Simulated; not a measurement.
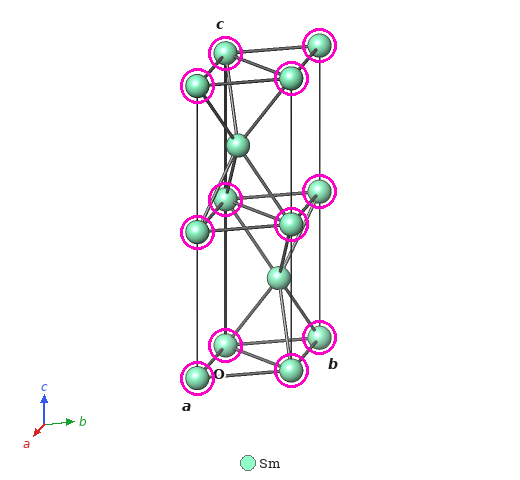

Crystal: Sm, coordinates from a relaxation with DFT PBE, scalar-relativistic, plane waves, PAW; the starting structure was generated, so it need not be a known form of this composition. One unit cell; the ringed atoms, with their copies on corners, edges and faces, form one crystallographic orbit. Geometry calculated from the standardised cell; symmetry tolerance 0.002 Å.

a = 3.806 Å, b = 3.806 Å, c = 12.341 Å, α = 90.00°, β = 90.00°, γ = 120.00°; space group P6_3/mmc (No. 194).

Which Wyckoff position do the ringed atoms fill?

Sm on 2a, site symmetry -3m.: 24 operations a cell over 12 that keep the site give 2 atoms, with 0 free parameters.

List their coordinates.

(0, 0, 0); (0, 0, 1/2).

Run time: the PBE cell relaxation behind this (4 atoms in its input) took 3.5 min on 2 threads (processor not recorded). The program was a development build.
